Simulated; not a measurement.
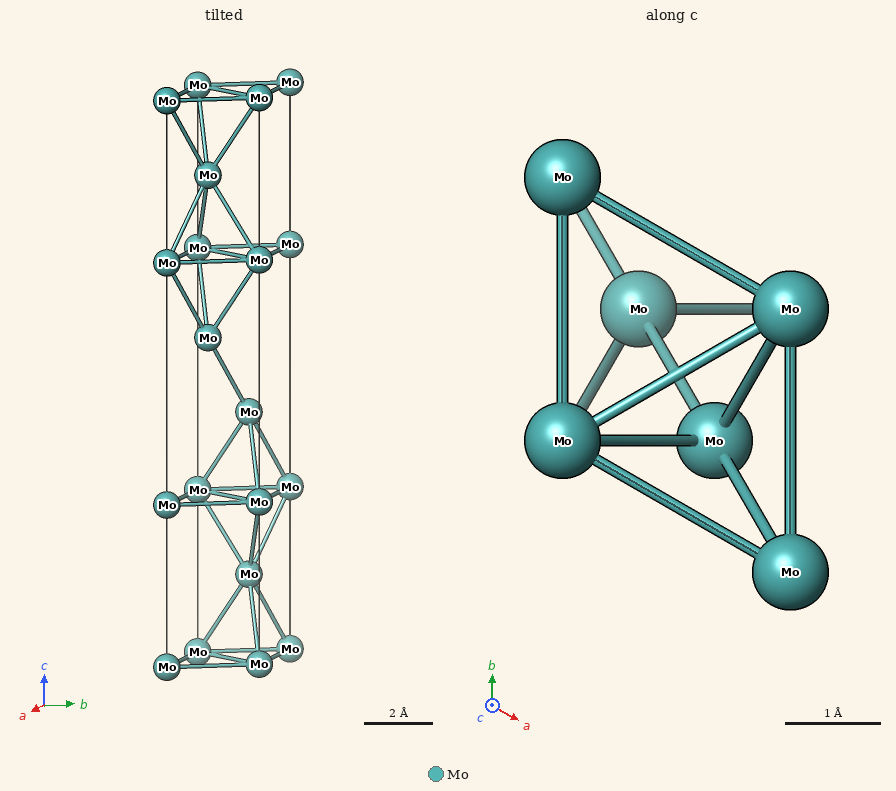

Crystal structure, ball-and-stick style, seen slightly off an axis and along the c axis. Thin lines show the conventional unit cell, with boundary atoms drawn in all their periodic places.

Mo, space group P-3m1 (No. 164), a = 2.77 Å, b = 2.77 Å, c = 16.94 Å, α = 90.00°, β = 90.00°, γ = 120.00°.

Computational set-up: unnamed code, DFT PBE, scalar-relativistic, plane waves, PAW, a 420 eV plane-wave basis, a 30×30×6 mesh of k-points, Gaussian smearing of 0.1 eV, no spin polarisation.

Is the electronic structure metallic or gapped?

Answer. No gap: in this calculation bands cross the Fermi level.

Would the cell expand or shrink if it could?

Answer. The computed pressure is 0.0 GPa, close to zero.

Provenance: a structure type filled with this element by a generator (whether the element takes this form wasn't checked). Earlier steps of the study may have refined or changed the cell and positions. The program was used for an electronic-structure calculation on it.

Timing: the PBE single point behind this (7 atoms in its input) took 5.2 min of wall time on one thread of Intel Xeon at 2.5 GHz (Skylake/Cascade Lake), with a peak memory of 2 GiB. The host was shared, so the time is rough. The program was a development build.
